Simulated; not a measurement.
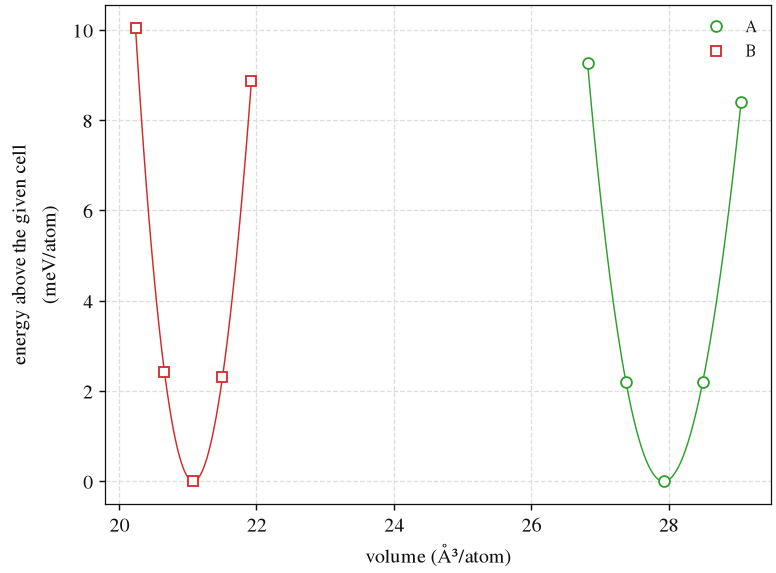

The figure compares two calculations of the energy against volume, each curve from its own zero. The first is for LuP, space group P-6m2 (No. 187) (cell built by us, not taken from a database).

The cell holds 2 atoms.

How it was computed, with an electronic-structure code: plane-wave density functional theory, PAW datasets, Gaussian smearing 0.05 eV: equation of state, the given cell scaled in volume with shape and atoms relaxed at each volume (as far as symmetry leaves them free); third-order Birch-Murnaghan fit. Level: PBEsol, no spin polarisation.

```csv
setting,value
PAW set,soft_2
wave cutoff,420 eV
k mesh,10×10×8
```

In the second, P is replaced by Sb on all its sites, which gives LuSb in the same structure.

Q: Which of A and B is the second calculation, and what did the change do?

A: A. The equilibrium volume rises from 21.08 to 27.93 Å³/atom (+32 %) and the bulk modulus falls from 89.5 to 63.2 GPa (−29 %).

V0 and the bulk modulus come from third-order Birch–Murnaghan fits.

Wall times with 2 atoms in the input, where recorded: PBEsol fixed-volume relaxation (8 runs), 13 to 18 s each; PBEsol single point (2 runs), 15 to 24 s each. They ran on 4 threads (processor not recorded). Each time covers all that its run computed. The program was a development build.
